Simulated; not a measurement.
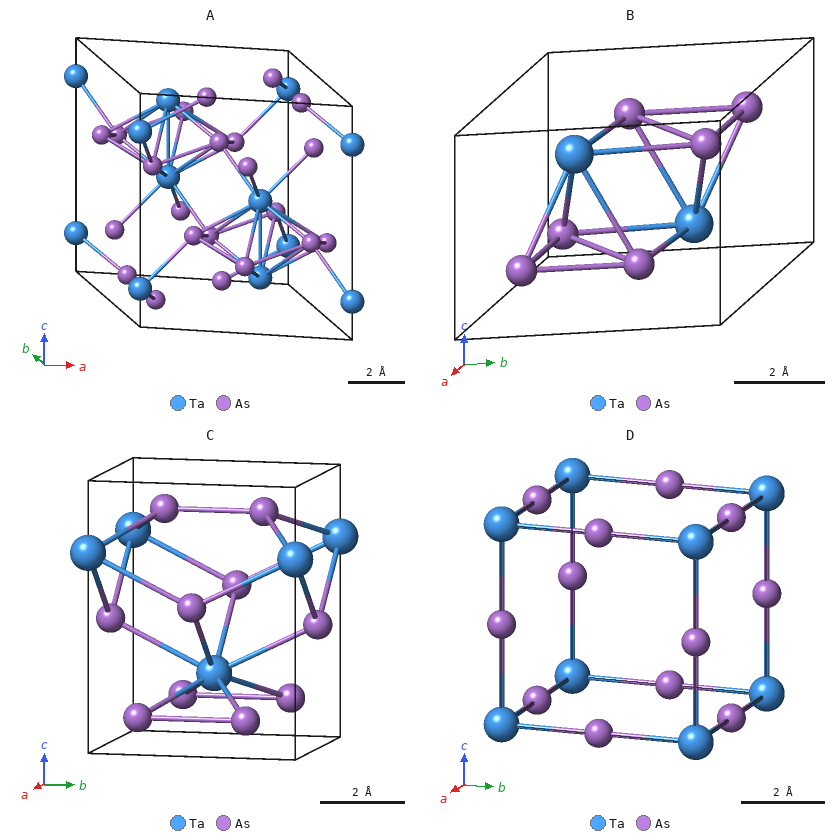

Four structures of TaAs₃, each relaxed to rest (conventional cells in solid outline, small ones repeated, each panel with its own scale). Method: DFT PBE, scalar-relativistic, plane waves, PAW, without spin polarisation.

> What are the structures shown?

A: 24 atoms a cell on a rhombohedral (trigonal R) lattice, R-3m; B: 8 atoms a cell on a primitive hexagonal lattice, P6_3/mmc; C: 8 atoms a cell on a primitive orthorhombic lattice, Pmmn; D: ReO₃ type, Pm-3m.

> Which of these is lowest in energy, and how far above it do the others lie?

C, then A (+69 meV/atom), B (+256 meV/atom) and D (+314 meV/atom), energies at zero smearing.

> Collect the results in a table.

| panel | structure | E − E(lowest) (meV/atom) | volume (Å³/atom) | gap (eV) |
| --- | --- | --- | --- | --- |
| C | Pmmn | 0 | 18.7 | metal |
| A | R-3m | 69 | 19.2 | metal |
| B | P6_3/mmc | 256 | 18.8 | metal |
| D | Pm-3m | 314 | 31.3 | metal |

Some of these may be structure types tried for this composition rather than known phases, and the most stable form need not be among them. Gaps are taken on the k-mesh, the band path or extra points of each run.

Time and hardware: 4 timed runs behind this (PBE cell relaxation; inputs of 4 to 8 atoms) took 48 s to 7.5 min of wall time each, on one thread of Arm Neoverse V2. Launch command: `dft run input.yaml --threads 1 --pin off --max-ram 2560MiB --backend cpu --events-out ev --progress --plain --runs-dir out`. The hosts were shared, and the program was a development build.
